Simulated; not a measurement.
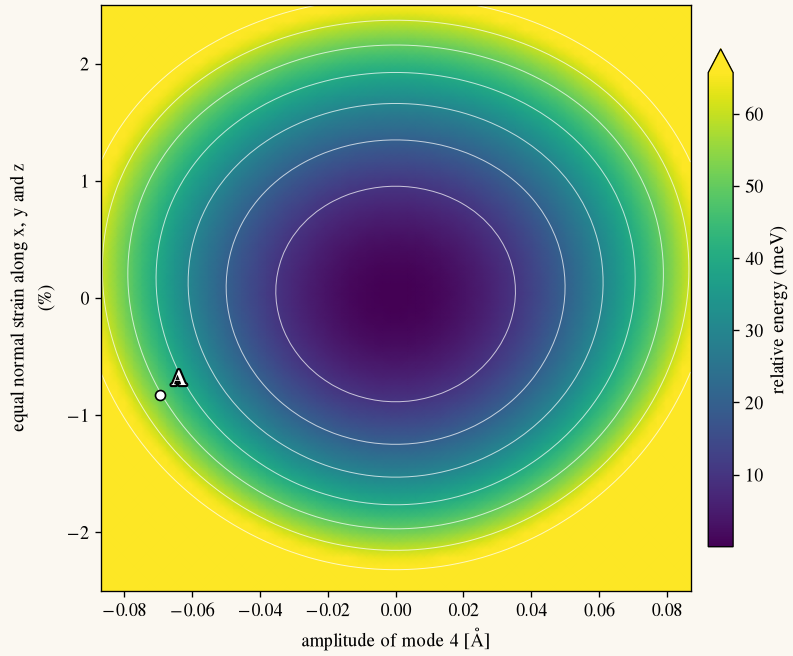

LaSe (Fm-3m, No. 225; 2 atoms in the cell). The energy is mapped over a normal mode and a strain (zone-centre modes of the 2-atom cell of this scan) (x, y and z along the cube axes). The first coordinate is: amplitude of mode 4 (188 cm⁻¹), largest displacement in the unstrained cell; the second: equal normal strain along x, y and z. Nothing is relaxed (the pattern is fixed in fractional coordinates). The scan uses an 11 × 7 grid; 42 points were computed and 35 follow by symmetry. Points are written as (first, second). All energies are given in meV per cell relative to the lowest grid point. These are results of an electronic-structure code, DFT PBEsol, scalar-relativistic, plane waves, PAW, not measurements. Settings: cutoff 420 eV, k-mesh 14×14×14, gaussian smearing 0.15 eV, no spin polarisation.

The picture shows a smooth colour map with a few white contour lines, one colour for all values above the top of the scale, the point A. Between grid points the surface is interpolated.

**Which way does the force act at A, and how strong is it?**

A, at (−0.070 Å, −0.83 %), is not a stationary point. The computed force is 1200 meV for each Å towards larger values of the first coordinate and 25 meV for each 1 % towards larger values of the second coordinate.

Timing: a run of the calculation behind this (2 atoms in its input) took 7.5 min of wall time on 2 threads of Arm Neoverse V1. Command: `dft run input.yaml --threads 2 --pin off --max-ram 5120MiB --backend cpu --events-out ev --progress --plain --runs-dir out`. The host was shared with other jobs. The program was a development build.
